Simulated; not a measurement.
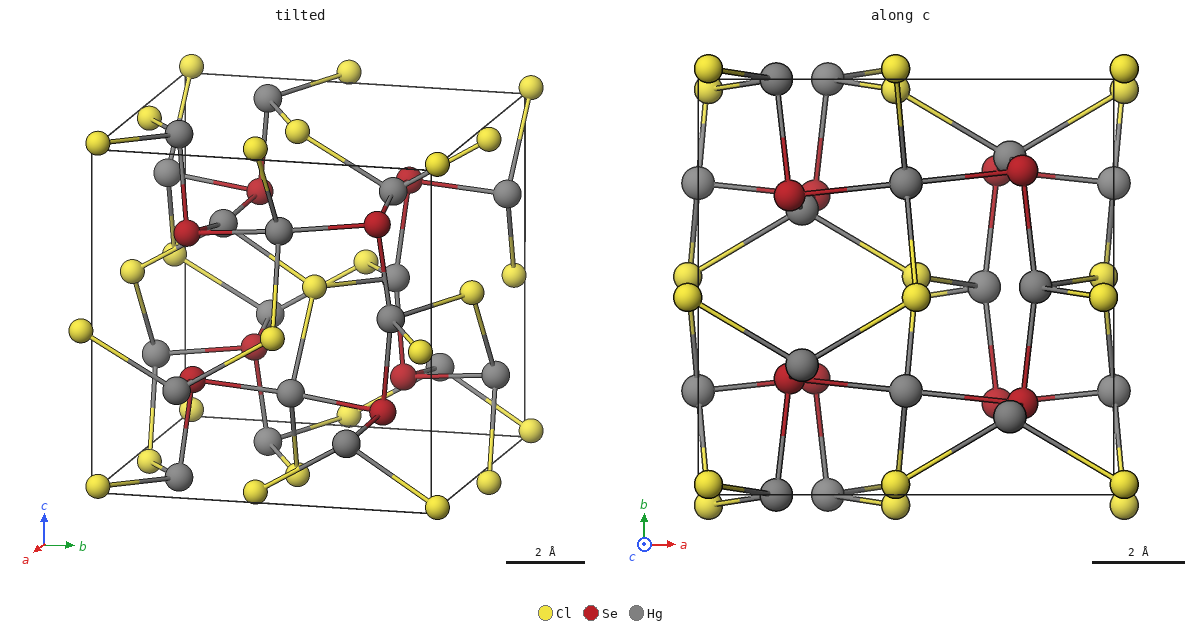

View slightly off an axis and along the c axis, drawn as a ball-and-stick model. Lines trace the edges of the conventional unit cell. Cell: a = 9.12 Å, b = 9.12 Å, c = 9.12 Å, α = 90.00°, β = 90.00°, γ = 90.00°.

The geometry is that of a generated cell, made by putting these elements into a known structure type (the compound may or may not exist in this form), without relaxation. It went into a calculation with the program.

**In words:**

The stoichiometry is Hg3Se2Cl2. Space group I2_13 (No. 199), lattice body-centred cubic. Counting shared atoms by their share gives 12 Hg, 8 Se, 8 Cl, or 28 atoms. Each Cl has three Hg at about 2.9 Å. Se sits among three Hg in a trigonal pyramidal arrangement at about 2.6 Å. The Hg atoms are each bonded to two Cl and two Se (about 2.9 Å to Cl, 2.6 Å to Se). The bonds build a three-dimensional framework.

Calculation details: unnamed code, DFT, PAW plane waves, r2SCAN; plane waves to 500 eV, k-points about 0.24 Å⁻¹ apart, Gaussian smearing of 0.017 eV, no spin polarisation.

**What does the calculation say: metal or gapped?**

A semiconductor at this level, with a gap of 2.03 eV on the k-mesh.

**What are the atomic charges by Bader's partition?**

Hg +0.59 e; Se -0.25 e; Cl -0.65 e.

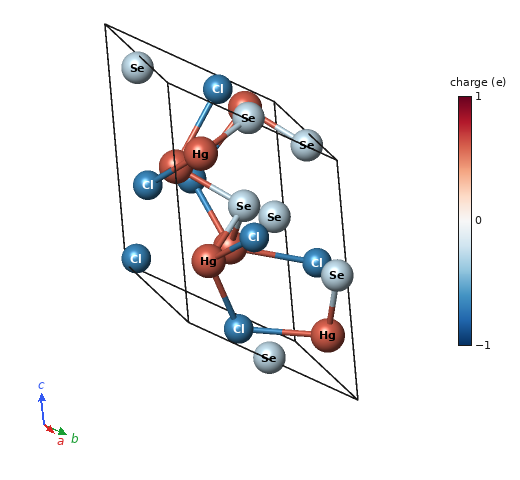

The atoms coloured by those charges. The run's cell of 14 atoms is drawn, so axes and origin can differ from the first picture.

**Is the structure relaxed at this level of theory?**

No. The largest force is 0.55 eV/Å, on Se. The pressure is -1.0 GPa, so the cell would contract.

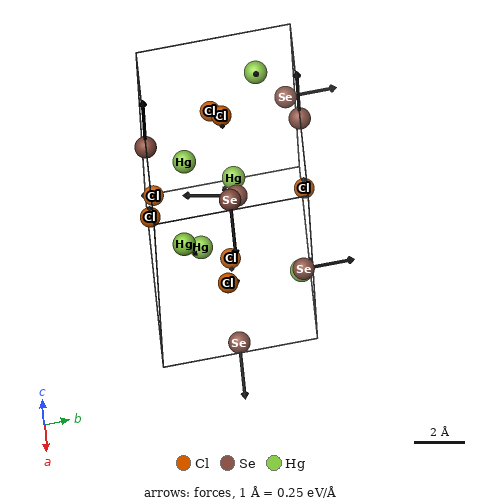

The forces as arrows. The run's cell of 14 atoms is drawn, so axes and origin can differ from the first picture.

Cost: the run behind this (14 atoms in its input) needed 4.2 min of wall time on one thread (processor not recorded). The program was a development build.
